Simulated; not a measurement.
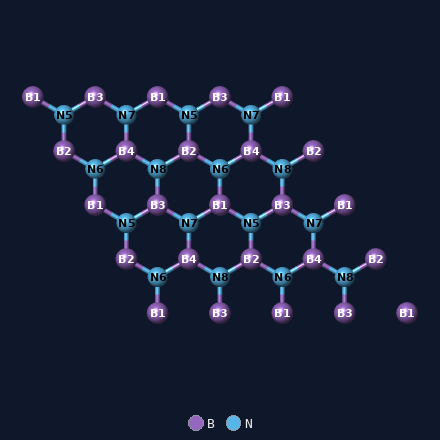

The system is Se on a two-dimensional sheet of BN of the honeycomb type (8 atoms of substrate and one adsorbate in a 2 × 2 cell); the picture shows it without the atoms that are moved over the map. Se is moved over the surface cell; relaxed at each place: the height of the adsorbate's atoms; substrate rigid; the origin of the map has the adsorbate above B1. Places are given modulo a cell vector. The map is drawn in real space over the plane of the surface. The grid has 6 × 6 points; 10 points were computed and 26 follow by symmetry. Places are given in fractions of the 1 × 1 surface cell. All energies are given in meV relative to the lowest grid point. These are results of DFT PBE+D3(BJ), scalar-relativistic, plane waves, PAW, not measurements. Settings: cutoff 420 eV, k-mesh 6×6×1, gaussian smearing 0.05 eV, spin-polarised.

Range: position of Se9 along the first surface vector from 0.000 to 0.833; position of Se9 along the second surface vector from 0.000 to 0.833.

Q: What will the energy surface look like?

A: The lowest grid point is at the top site over a surface N atom, (2/6, 4/6) of the cell vectors. No other kind of well shows on this grid. The highest grid point, the top site over a surface B atom, (0/6, 0/6) of the cell vectors, lies 16.8 meV above the lowest. On the interpolated surface the easiest way out of the lowest well to its copy in the next cell or period passes a barrier of about 13 meV. At the lowest point the adsorbate has 1 N at 3.13 Å as nearest neighbours, at the highest 1 B at 3.16 Å. Its relaxed height above the top atom is 3.13 Å at the lowest and 3.16 Å at the highest point.

```csv
"second ↓, first →",0/6,1/6,2/6,3/6,4/6,5/6
5/6,13.5,7.4,2.6,2.6,7.4,13.5
4/6,9.0,2.6,0.0,2.6,9.0,12.7
3/6,7.2,2.6,2.6,7.2,12.9,12.9
2/6,9.0,7.4,9.0,12.9,15.5,12.9
1/6,13.5,13.5,12.7,12.9,12.9,12.7
0/6,16.8,13.5,9.0,7.2,9.0,13.5
```

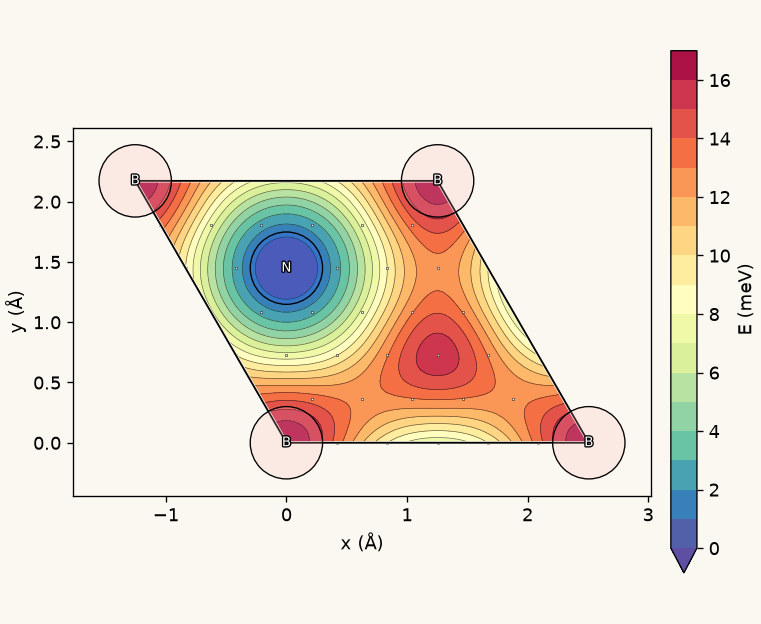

Drawn: filled contours, dots at the grid points, labelled circles for the atoms of the top layer, the outline of one cell of the plane. Between grid points the surface is interpolated.

The whole map (10 points run) took 70 min on 1 thread of Arm Neoverse N1 (shared host).

PAW datasets: the set soft_1.
